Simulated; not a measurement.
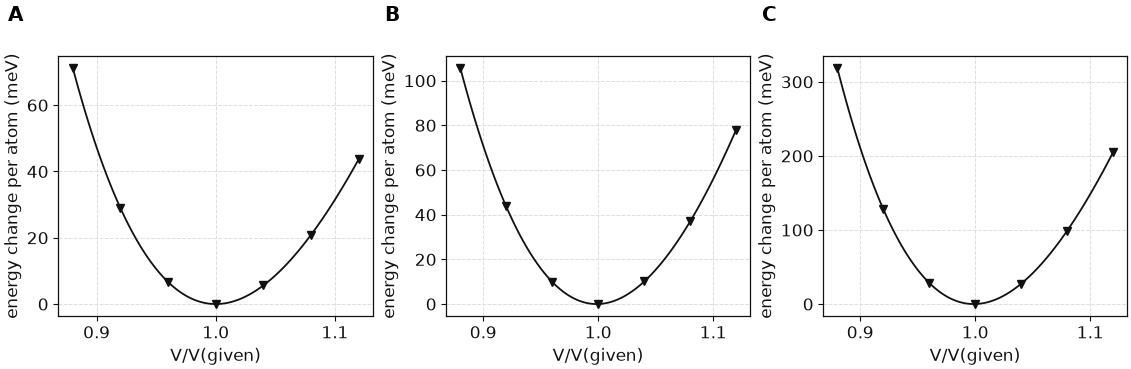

Each panel shows the energy change per atom against V/V(given) for one of these solids: In, C2/m (No. 12), 24.6 Å³/atom; Ir, Fm-3m (No. 225), 13.9 Å³/atom; Ti, P6_3/mmc (No. 194), 16.2 Å³/atom.

How it was computed, with an electronic-structure code: plane-wave DFT, scalar-relativistic PAW made under PBE with cores redone for the functional, no dispersion; the given relaxed cell is scaled uniformly, energy at zero smearing counts from the unscaled cell, pressure at the given Fermi-Dirac smearing is positive in compression. Level: LDA, no spin polarisation.

Q: Which panel belongs to which solid?

A: A is In (energy change per atom from 0.00 meV to 71.28 meV, V0 24.62 Å³/atom, B0 49.7 GPa); B is Ti (energy change per atom from 0 meV to 106 meV, V0 16.16 Å³/atom, B0 124 GPa); C is Ir (energy change per atom from 0 meV to 319 meV, V0 13.83 Å³/atom, B0 405 GPa).

Timing: 21 timed runs behind this took 1.6 to 5.3 s of wall time each (median 3.7 s), on 2 to 4 threads (processor not recorded). The program was a development build.
